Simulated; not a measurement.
## AlN: a changed input and its effect

System: AlN (Pm-3m, 2 atoms in the cell).
Method of the first run: DFT, PBE, PAW with the program's default frozen-core files, scalar-relativistic, no spin polarisation.

Its volume is 0.55 times that of the source entry. Text and figures count atoms from 1; the logs count them from 0 in places.

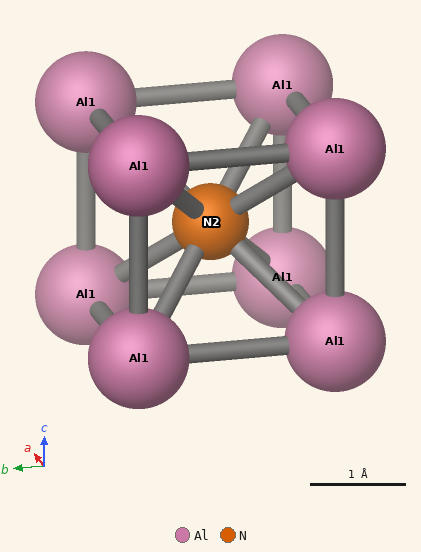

Fig. 1: The input geometry (ball-and-stick view of the cell of the calculation, seen at an oblique angle; atoms are numbered from 1 in the order of the input).

## Input, the first run
```yaml
crystal:
  lattice:
    - [2.1420861625, 0.0, 0.0]
    - [0.0, 2.1420861625, 0.0]
    - [0.0, 0.0, 2.1420861625]
  atoms:
    - { symbol: Al, position: [0.0, 0.0, 0.0] }
    - { symbol: "N", position: [0.5, 0.5, 0.5] }
kpoints:
  mp_grid: { grid: [15, 15, 15] }
  band_path:
    path:
      - [0.0, 0.0, 0.0]
      - [0.0, 0.5, 0.0]
      - [0.5, 0.5, 0.0]
      - [0.0, 0.0, 0.0]
      - [0.5, 0.5, 0.5]
      - [0.0, 0.5, 0.0]
      - [0.5, 0.5, 0.5]
      - [0.5, 0.5, 0.0]
    npoints: 8
scf:
  occupations: { method: fermi_dirac, width: 0.1 }
hamiltonian:
  xc: pbe
  pseudopotentials: { kind: paw }
output:
  forces: true
  stress: true
  eigenvalues: true
  populations: true
  dos: { projected: true, de: 0.2, e_range: [-14, 8] }
```

Command:
```bash
dft run input.yaml --threads 1 --pin off --max-ram 2048MiB --backend cpu --events-out ev --progress --plain --runs-dir out
```

Hardware: 1 thread of Intel Xeon (Sapphire Rapids), 64 GiB of memory available, shared host.

## Output, shortened to warnings, some set-up lines, iterations and results (the first run)
```
Basis set: ecut = 420 eV, 179 PW (Γ), exchange–correlation on 30×30×30 points (8 copies of the dense FFT grid, shifted against one another)
Symmetry: 48 space group operations
k-points: 120 of 3375
Initial density: superposition of atomic densities (neutral atoms: chi_scale 0, normalization atom), corrected by the library's trained network
[...]
SCF iter   1: F=—  HF=-915.074407 eV  |F-HF|=—  |Δ(HF+E_count)|=         —  Δρ=2.42e-2  dr2=3.41e-2  ethr=1.77e-3  ⟨swp⟩=5.6  Hψ=7298  notcnv=0
SCF iter   2: F=—  HF=-915.056046 eV  |F-HF|=—  |Δ(HF+E_count)|=   1.84e-2  Δρ=8.71e-3  dr2=4.79e-3  ethr=4.26e-4  ⟨swp⟩=3.2  Hψ=2719  notcnv=0
SCF iter   3: F=—  HF=-915.053528 eV  |F-HF|=—  |Δ(HF+E_count)|=   2.52e-3  Δρ=3.68e-3  dr2=5.54e-4  ethr=5.99e-5  ⟨swp⟩=2.6  Hψ=1471  notcnv=0
SCF iter   4: F=—  HF=-915.052990 eV  |F-HF|=—  |Δ(HF+E_count)|=   5.38e-4  Δρ=2.03e-4  dr2=1.37e-6  ethr=6.93e-6  ⟨swp⟩=2.6  Hψ=1521  notcnv=0
SCF iter   5: F=—  HF=-915.052844 eV  |F-HF|=—  |Δ(HF+E_count)|=   1.46e-4  Δρ=3.57e-5  dr2=7.56e-8  ethr=1.25e-9  ⟨swp⟩=5.6  Hψ=6312  notcnv=0
SCF iter   6: F=-915.052844 eV  HF=-915.052844 eV  |F-HF|=3.18e-10  |Δ(HF+E_count)|=   8.02e-9  Δρ=2.60e-6  dr2=4.23e-10  ethr=9.45e-10  ⟨swp⟩=3.0  Hψ=3755  notcnv=0
SCF 1 converged in 6 iterations: F = -915.052844 eV  dr2 = 4.23e-10
NSCF: frozen V_eff on 57 k-points
SCF converged after 6 iterations
Free energy (F): -915.052844 eV
Harris-Foulkes:  -915.052844 eV  (|F-HF|=3.18e-10)
Internal energy: -915.043442 eV  (E = F + TS)
E sigma→0 (E₀):  -915.048143 eV
Entropy (-TS):   -0.009402 eV (-4.701 meV/atom)
Fermi energy:    23.596281 eV
--- Per-component energies (eV) ---
  E_band       = 104.868392
  E_kinetic    = 196.326366
  E_local      = -109.525609  (includes V_loc(G=0)·N_el)
  E_nonlocal   = 61.521642
  E_hartree    = 52.168902
  E_xc         = -111.610545
  E_vxc        = -120.760512  (∫ρ·V_xc dr)
  E_paw        = -598.820509  (= ΣΔE_a)
  E_vpaw       = -27.031668  (= ΣTr[D̂ρ^β])
  E_aug_tail   = 0.000103  (compensation charges beyond the density's cutoff)
  E_ewald      = -405.103792
  E_smearing   = -0.009402  (= −TS)
  E_closure    = -0.000000  (closes the sum)
  Σ components = -915.052844   (vs F -915.052844, Δ=0.00e0)
--- Forces (eV/Å), atoms counted from 1 ---
  atom   1  Al    -0.00000000    -0.00000000    -0.00000000
  atom   2  N      0.00000000    -0.00000000    -0.00000000
  max |Σ_I F_I| component: 1.25e-29 eV/Å
--- Stress (GPa, compression-positive) ---
      376.415939       0.000000       0.000000
       -0.000000     376.415939       0.000000
        0.000000       0.000000     376.415939
  P = ⅓ Tr σ = 376.4159 GPa (3764.159 kbar)
--- Löwdin populations: 2 sites ---
  site symbol       q [e]
     0     Al      1.6471
     1      N      6.2092
  spilling = 0.017956 (of n_electrons = 8.000000)
```

For the second run the input was changed thus:
```diff
-  pseudopotentials: { kind: paw }
+  pseudopotentials: { kind: all_electron, lapw: { basis_error: 0.001 } }
```

How does the second run compare with the first run?

The total energies belong to different models, so their difference says nothing on which is more stable or more accurate. The pressure goes from 376.42 to 377.49 GPa. The SCF takes 8 iterations against 6. The two runs start from different initial densities, which also moves the count.

## Output, shortened to warnings, some set-up lines, iterations and results (the second run)
```
Basis set: ecut = 394.4382783822688 eV, 179 PW (Γ), exchange–correlation at level 2
Symmetry: 48 space group operations
k-points: 120 of 3375
Initial density: superposition of atomic densities (chi_scale 0.1, normalization cell, long waves kept (reshape's long-wave potential 0.00 eV rms))
[...]
SCF iter   1: F=—  HF=-8094.032755 eV  |F-HF|=—  |Δ(HF+E_count)|=         —  Δρ=2.25e-1  dr2=4.04e0  ethr=2.24e-2  ⟨swp⟩=2.0  Hψ=11610  notcnv=0
SCF iter   2: F=—  HF=-8091.262928 eV  |F-HF|=—  |Δ(HF+E_count)|=    2.77e0  Δρ=2.18e-2  dr2=9.78e-3  ethr=5.41e-5  ⟨swp⟩=3.0  Hψ=8539  notcnv=0  defer=1
SCF iter   3: F=—  HF=-8091.204007 eV  |F-HF|=—  |Δ(HF+E_count)|=         —  Δρ=1.74e-2  dr2=1.93e-2  ethr=5.41e-5  ⟨swp⟩=3.0  Hψ=4895  notcnv=0
SCF iter   4: F=—  HF=-8091.198967 eV  |F-HF|=—  |Δ(HF+E_count)|=   5.04e-3  Δρ=2.30e-3  dr2=2.59e-4  ethr=5.41e-5  ⟨swp⟩=2.0  Hψ=4227  notcnv=0
SCF iter   5: F=—  HF=-8091.198647 eV  |F-HF|=—  |Δ(HF+E_count)|=   3.20e-4  Δρ=8.41e-4  dr2=4.84e-5  ethr=1.44e-6  ⟨swp⟩=2.0  Hψ=4217  notcnv=0
SCF iter   6: F=—  HF=-8091.198624 eV  |F-HF|=—  |Δ(HF+E_count)|=   2.36e-5  Δρ=2.29e-4  dr2=4.13e-6  ethr=2.69e-7  ⟨swp⟩=2.1  Hψ=4221  notcnv=0
SCF iter   7: F=—  HF=-8091.198622 eV  |F-HF|=—  |Δ(HF+E_count)|=   1.41e-6  Δρ=3.77e-5  dr2=1.11e-7  ethr=2.29e-8  ⟨swp⟩=2.0  Hψ=4211  notcnv=0
SCF iter   8: F=-8091.198622 eV  HF=-8091.198622 eV  |F-HF|=1.32e-9  |Δ(HF+E_count)|=   3.11e-8  Δρ=4.77e-6  dr2=1.68e-9  ethr=6.14e-10  ⟨swp⟩=2.0  Hψ=4216  notcnv=0
SCF 1 converged in 8 iterations: F = -8091.198622 eV  dr2 = 1.68e-9
NSCF: frozen V_eff on 57 k-points
SCF converged after 8 iterations
Free energy (F): -8091.198622 eV
Harris-Foulkes:  -8091.198622 eV  (|F-HF|=1.32e-9)
Internal energy: -8091.189214 eV  (E = F + TS)
E sigma→0 (E₀):  -8091.193918 eV
Entropy (-TS):   -0.009408 eV (-4.704 meV/atom)
Fermi energy:    26.763135 eV
--- Per-component energies (eV) ---
  E_band       = -960.397675
  E_kinetic    = 8169.171772
  E_xc         = -710.371241
  E_electrostatic = -15549.989745  (all electrons and nuclei)
  E_smearing   = -0.009408  (= −TS)
  E_closure    = 0.000000  (closes the sum)
  E_atoms      = -8085.525438  (free atoms, spherical and without spin; not in F)
  Σ components = -8091.198622   (vs F -8091.198622, Δ=0.00e0)
  Basis errors (estimates in eV, not in F): energy 3.8e-4 per atom: plane waves 3.3e-4 (1.7e-4 summed), levels above the bands 1.0e-78, relativity 2.9e-8, radial functions 5.3e-5, core shells 7.6e-12; eigenvalues (radial functions only) 2.1e-5; not estimated: angular momenta, meshes, grids; target …
--- Forces (eV/Å), atoms counted from 1 ---
  atom   1  Al     0.00000000     0.00000000     0.00000000
  atom   2  N      0.00000000    -0.00000000     0.00000000
  max |Σ_I F_I| component: 1.24e-31 eV/Å
--- Stress (GPa, compression-positive) ---
      377.488145       0.000000       0.000000
        0.000000     377.488145       0.000000
        0.000000       0.000000     377.488145
  P = ⅓ Tr σ = 377.4881 GPa (3774.881 kbar)
--- Löwdin populations: 2 sites ---
  site symbol       q [e]
     0     Al     11.7561
     1      N      8.1072
  spilling = 0.006836 (of n_electrons = 20.000000)
```

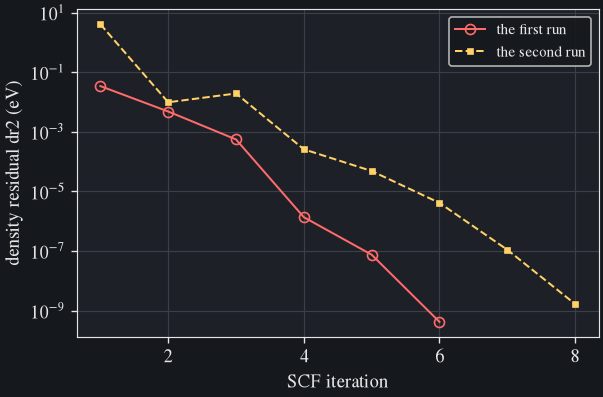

Fig. 2: Convergence of the two runs: density residual dr2 against the SCF iteration. The first run takes 6 iterations in all, and the second run takes 8.

## The two runs side by side

```tsv
quantity	the first run	the second run
outcome	converged	converged
free energy per atom (eV)	−457.5264	−4045.5993
energy per atom, smearing taken to zero (eV)	−457.5241	−4045.5970
pressure (GPa)	376.42	377.49
largest force (eV/Å)	0.000	0.000
SCF iterations	6	8
irreducible k-points	120	120
plane waves at Γ	179	179
wall time (shared host)	1.1 s	9 s
```

For the first run: The cell is under a pressure of 376 GPa at this level, so it is not at its volume of zero pressure. For the second run: The cell is under a pressure of 377 GPa at this level, so it is not at its volume of zero pressure.
